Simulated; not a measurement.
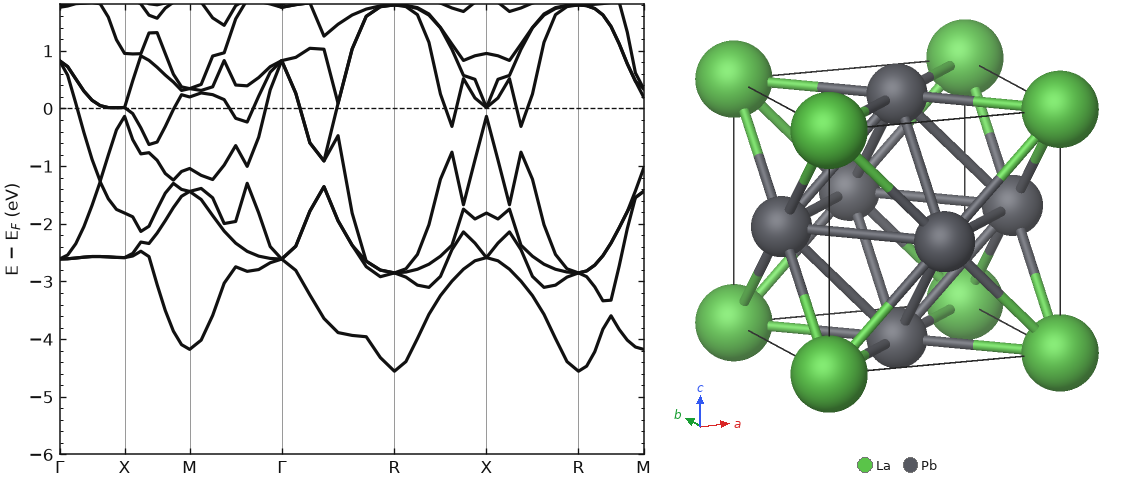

Write a caption that states what the plot shows.

Band structure of LaPb₃, space group Pm-3m, 4 atoms in the cell, beside the structure. Method: DFT with r2SCAN, PAW plane waves, no spin polarisation, 7×7×7 k mesh. Energies are counted from the Fermi level. The path runs straight from each named point to the next.

A metal: bands cross the Fermi level along this path. Bands cross the Fermi level on Γ–X, X–M, M–Γ, Γ–R, R–X and X–R, and not on R–M. At R the nearest levels lie 2.85 eV below and 1.80 eV above the Fermi level.

The structure was built from a prototype or by substitution, so it need not be a known phase. Spin-orbit coupling is left out, which matters for Pb.

Timing: the run behind this (4 atoms in its input) took 20 s on one thread (processor not recorded). The program was a development build.
